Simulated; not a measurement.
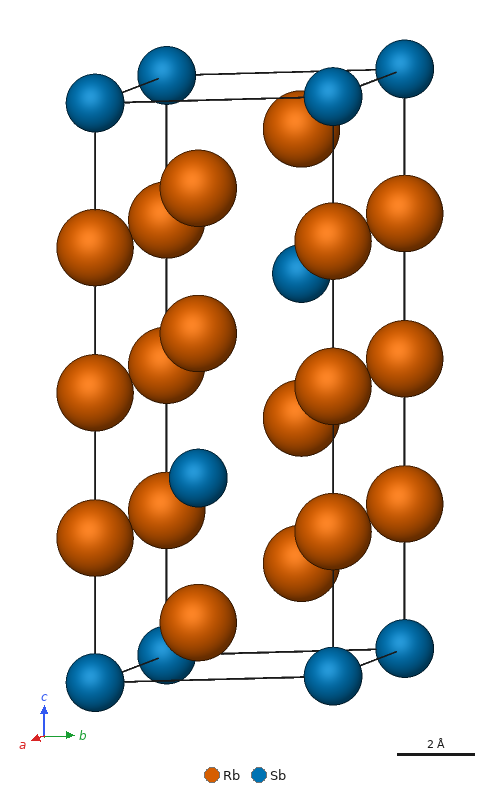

Structure drawing (spheres-only), viewed slightly off an axis. The lines enclose the conventional unit cell; boundary atoms appear with their images.

Rb₃Sb, space group R-3m (No. 166), a = 6.373 Å, b = 6.373 Å, c = 15.234 Å, α = 90.00°, β = 90.00°, γ = 120.00°. Starting structure: a structure type filled with these elements by a generator (whether the compound takes this form wasn't checked). The cell was then strained or its atoms displaced on purpose. An electronic-structure calculation with the program was run on it.

This one geometry was computed with an electronic-structure code (DFT, plane waves, PAW) at three levels of theory: PBE, HSE06 and r2SCAN. It was relaxed with r2SCAN and then strained.

How does the band gap change with the level of theory?

Answer. PBE: a gap of 0.42 eV, indirect; r2SCAN: a gap of 0.92 eV, indirect; HSE06: a gap of 0.97 eV, indirect.

Collect the results in a table.

Answer.
| level | cutoff (eV) | k-mesh of the run's cell | gap (eV) | pressure (GPa) |
| --- | --- | --- | --- | --- |
| PBE | 420 | 6×6×6 | 0.42 | 0.1 |
| HSE06 | 420 | 4×4×4 | 0.97 | -0.2 |
| r2SCAN | 500 | 6×6×6 | 0.92 | -0.4 |

Gaps are taken on the k-mesh, the band path or extra points of each run.

Wall time of the runs with 4 atoms in the input: PBE single point, 2.4 s; r2SCAN single point, 4.8 s; HSE06 single point, 60 s. They ran on 4 threads of Arm Neoverse V2. The times give a sense of scale, and aren't a controlled comparison. The hosts were shared with other jobs. The program was a development build.
